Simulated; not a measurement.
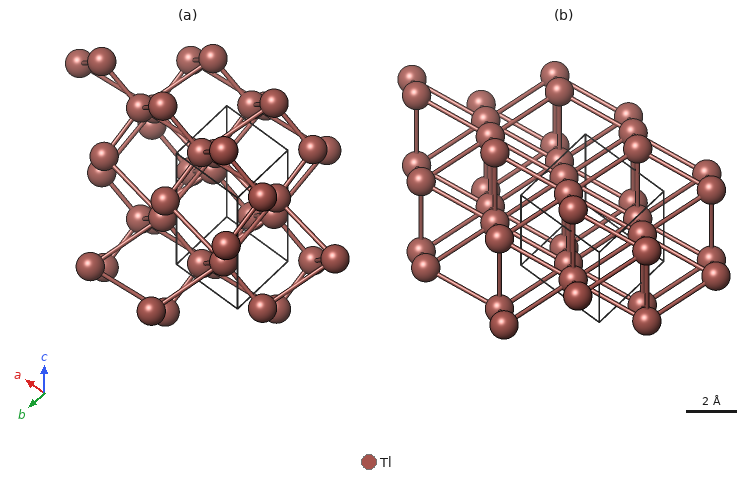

The structure of crystalline Tl (built on the trigonal selenium_152 type) (coarse preliminary run) before (left) and after (right) a relaxation, at one scale.

A ball-and-stick model of the cell of the calculation, repeated 2 × 1 × 1 with one cell outlined, seen from a free direction.

Case: trigonal selenium type (P3_121, No. 152).

These are results of DFT PBE, scalar-relativistic, plane waves, PAW, not measurements. Set-up: plane-wave cutoff 420 eV; k-point mesh 6 × 6 × 4; occupations gaussian; smearing width 0.1 eV; no spin polarisation; cell and atoms relaxed; force threshold 0.04 eV/Å; at most 70 steps.

Question: What changed between the two?

Answer: Over 15 accepted moves (18 points after the start) the energy falls by 1255 meV per atom. The largest force component goes from 6 to under 0.0001 eV/Å. The pressure goes from 18.99 to −0.13 GPa. The line search rejected the trial step at point 10 of the run, counted from 0. At 2 points the geometry stayed and the basis and grid were re-selected for the new cell (energy shift of 12.0 meV per atom at most each time). The largest moves relative to the cell, 0.63 Å, are those of Tl atoms. The drawn cell changes as follows: a = b 4.539 → 5.825 Å (+28.3 %), c 5.150 → 3.247 Å (−36.9 %); the volume changes by +3.8 %. Among the contacts that change: Tl–Tl 5.150 → 3.247 Å, Tl–Tl 2.467 → 3.533 Å, Tl–Tl 3.572 → 3.533 Å. Among the angles between lasting bonds that change: Tl–Tl–Tl 103.1° → 68.9°, Tl–Tl–Tl 78.9° → 111.1°, Tl–Tl–Tl 99.0° → 68.9°. The space group (tolerance 0.01 Å) goes from P3_121 (No. 152) to R-3m (No. 166).

Run time: the PBE cell relaxation behind this (3 atoms in its input) took 38 s of wall time on one thread (processor not recorded). The program was a development build.
